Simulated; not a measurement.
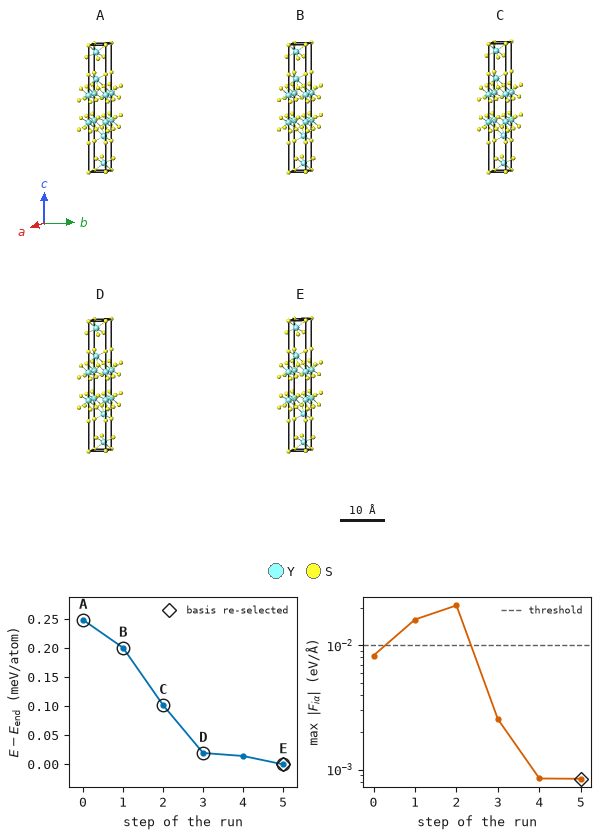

Frames of a relaxation of a crystal of Y₂S₃ (built on the tetradymite_166 type), marked on the history of the run. The picture is a ball-and-stick view of the conventional cell (3 times the calculation's cell), seen slightly off an axis. Lengths and directions refer to the drawn axes.

Case: tetradymite type (R-3m, No. 166).

The calculation used DFT PBE, scalar-relativistic, plane waves, PAW. Set-up: plane-wave cutoff 420 eV; k-point mesh 12 × 12 × 12; occupations gaussian; smearing width 0.02 eV; no spin polarisation; cell and atoms relaxed; force threshold 0.01 eV/Å; at most 80 steps.

> Describe the path.

The largest moves relative to the cell, 0.084 Å, are those of S atoms. Largest moves by element: S 0.084 Å, Y 0.050 Å. The volume changes by +2.8 %, with a = b unchanged at 4.022 Å, c 29.493 → 30.329 Å (+2.8 %). The space group stays R-3m (No. 166). The energy falls by 0.2 meV per atom in 4 accepted moves (5 points after the start). The largest force component goes from 0.0083 to 0.00084 eV/Å. Pressure: 0.04 GPa at the start and 0.01 GPa at the end. The SCF was repeated once at an unchanged geometry on a basis and grid sized afresh for the cell, which shifted the energy by less than 0.05 meV per atom at most. The run took 4.2 min on 1 thread of Arm Neoverse V1, with other jobs on the host, peak memory 0.74 GiB. From step 0 to 1: volume +0.4 %, energy 0.0 meV per atom. From step 1 to 2: S atoms move most (0.02 Å), volume +0.7 %, energy −0.1 meV per atom. From step 2 to 3: S atoms move most (0.04 Å), volume +1.2 %, energy −0.1 meV per atom. From step 3 to 5: volume +0.4 %, energy 0.0 meV per atom.
